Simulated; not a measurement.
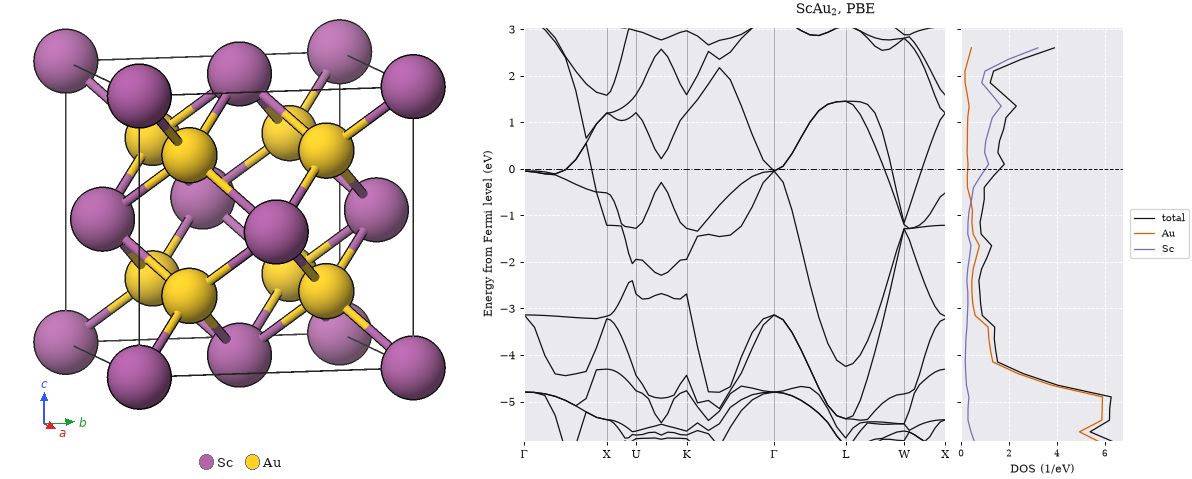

Describe the figure.

Band structure and density of states of ScAu2, space group Fm-3m, 3 atoms in the cell, beside the structure. Level of theory: DFT with PBE, PAW plane waves, no spin polarisation, 10×10×10 k mesh, 420 eV cutoff. Energies are counted from the Fermi level. The path runs straight from each named point to the next. The partial curves are projected on Löwdin-orthogonalised atomic shells.

A metal: 2 bands cross the Fermi level along this path. At X the nearest levels lie 0.52 eV below and 1.20 eV above the Fermi level. The density of states at the Fermi level is about 1.6 per eV and cell (mean within 0.25 eV), or 0.53 per atom. By projected weight, the states within 0.3 eV of the Fermi level are Sc (80 %) and Au (20 %); the projections cover about 80 % of the total there.

The structure was built from a prototype or by substitution, so it need not be a known phase. The cell is at 63 GPa in this functional. Spin-orbit coupling is left out, which matters for Au.

Run time: the run behind this (3 atoms in its input) took 19 s of wall time on one thread (processor not recorded). The program was a development build.
